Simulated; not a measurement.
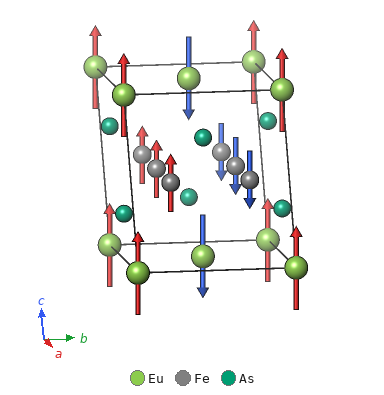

Shown here is a spheres-only view of the crystal, taken slightly off an axis. Thin lines show the cell (the run's own, in a reduced setting), with boundary atoms drawn in all their periodic places. Arrows are the site magnetic moments above 0.25 μB (those induced on non-metal atoms are left out); longer means larger, and red and blue are up and down (without spin-orbit coupling the axis itself is arbitrary).

This is the state reached for EuFe2As2. Level of theory and settings: DFT PBE, scalar-relativistic, plane waves, PAW, plane waves to 420 eV, k-points about 0.22 Å⁻¹ apart, Gaussian smearing of 0.05 eV, collinear spins.

Q: What order do the moments form, and how large are they?

A: Antiferromagnetic (within this cell). Site moments: 1 Eu +6.7 μB, 1 Eu −6.7 μB, 2 Fe +1.6 μB and 2 Fe −1.6 μB. The net spin moment of the whole cell is 0.0 μB.

Starting structure: a structure type known for this compound. Earlier steps of the study, as a rule a relaxation of our own, may have changed the cell and positions, so they can lie some per cent off the listed ones. It was the input of a calculation with the program.

Time and hardware: the run behind this (10 atoms in its input, 3 SCF iterations) took 6.3 min (wall time) on 4 threads of AMD EPYC 9R45 (Zen 5), with a peak memory of 5 GiB. Command: `dft run input.yaml --threads 4 --pin off --max-ram 7168MiB --backend cpu --events-out ev --progress --plain --runs-dir out`. The host was shared, and the program was a development build.
